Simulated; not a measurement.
**ZrTiO4: density, localisation and related maps**

Input

```
crystal:
  lattice:
    - [0.0086645649, 3.0518251961, 3.1289931243]
    - [3.0676519885, 0.0426261659, 3.0950315233]
    - [3.1106247829, 3.0608363895, -0.0003466285]
  atoms:
    - { symbol: Zr, position: [0.3433458686, 0.2770851996, 0.220060732] }
    - { symbol: Ti, position: [-0.004823073, 0.0451718928, -0.0106472413] }
    - { symbol: O, position: [0.5942588184, 0.6603158195, 0.5811655557] }
    - { symbol: O, position: [0.5987238211, 0.566152941, 0.1460145624] }
    - { symbol: O, position: [0.6844294006, 0.0830081376, 0.6084515033] }
    - { symbol: O, position: [0.1379516554, 0.5704368586, 0.6319501257] }
kpoints:
  mp_grid: { grid: [6, 6, 6] }
hamiltonian:
  xc: pbesol
scf:
  occupations: { method: fermi_dirac, width: 0.05 }
relax:
  f_tol: 0.01
  cell: {}
  max_steps: 120
output:
  write_density: true
  write_potential: true
  elf: true
  volumetric_format: npy
```

Run with:

```sh
dft run input.yaml --threads 2 --pin off --max-ram 2211MiB --backend cpu --events-out ev --progress --plain --runs-dir out
```

Below, planes, directions and counts refer to the conventional cell (a = 5.52 Å, b = 5.53 Å, c = 5.71 Å, α = 90.00°, β = 118.15°, γ = 90.00°).

The fields are those of the run's last geometry, not of the input's.

Space group C2 (the run itself found P1); a cell that goes back to a database of computed crystals (as listed there, or changed since), not necessarily the ambient phase; started from the NdInCu4-216 prototype, which need not be the ambient phase; changed on purpose from its base cell (shaken); computed without spin polarisation.

Computed with an electronic-structure code, DFT, PBEsol, plane waves, PAW.

Core electrons are frozen (PAW), and the valence fields are smoothed inside the atomic spheres.

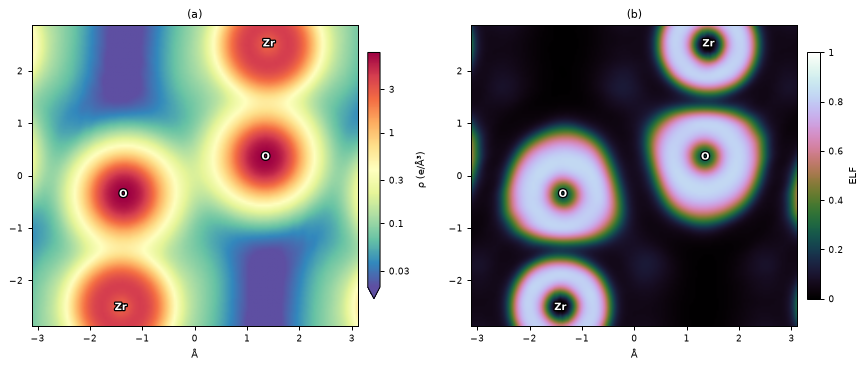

Figure 1. (a) valence charge density (pseudo); (b) ELF on the (010) plane of the conventional cell.

**What does the map show?**

- The section cuts through Zr and O sites.
- Zr–O (2.16 Å): ρ is about 0.59 e/Å³ halfway; the ELF peaks at about 0.80 in the valence shell of O, 0.6 Å from its nucleus, and drops to about 0.20 between the two atoms (no localised pair shows between them).
- Between the atoms the lowest density in this plane is 0.01 e/Å³.
- The features right at Zr lie inside the PAW spheres, where the map follows smoothed inner orbitals and isn't to be read closely.

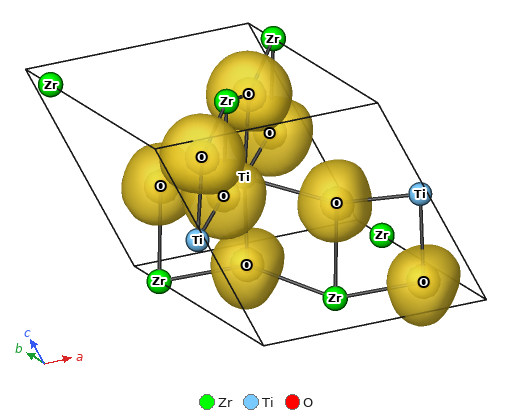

Figure 2. Isosurface of the electron localisation function at 0.7 (yellow), seen at an oblique angle. Core shells and regions of very low density are left out. Sticks mark near contacts.

**Identify the bonds, lone pairs and shells in this picture.**

The ELF exceeds this value in eight regions wrapped around O (the valence shell of each), counted in one cell of 12 atoms. Any copies at cell faces, edges or corners count once. Along the contacts the grid gives the following. Ti–O (1.87 Å): the ELF peaks at about 0.80 in the valence shell of O, 0.6 Å from its nucleus, and is about 0.25 at the midpoint: no shared electron pair shows on this line. Zr–O (2.03 Å): the ELF peaks at about 0.85 in the valence shell of O, 0.6 Å from its nucleus, and drops to about 0.25 between the two atoms (no shared electron pair shows on this line).

**Does the calculation make it a metal, or give it a gap?**

It is gapped, with a Kohn–Sham gap of 2.6 eV at the computed k-points, an upper bound to the gap of this method.

Time and hardware: the PBEsol relaxation behind this (6 atoms in its input) took 8.7 min of wall time on 2 threads of Arm Neoverse V1, with a peak memory of 0.54 GiB. The host was shared, so the time is rough. The program was a development build.
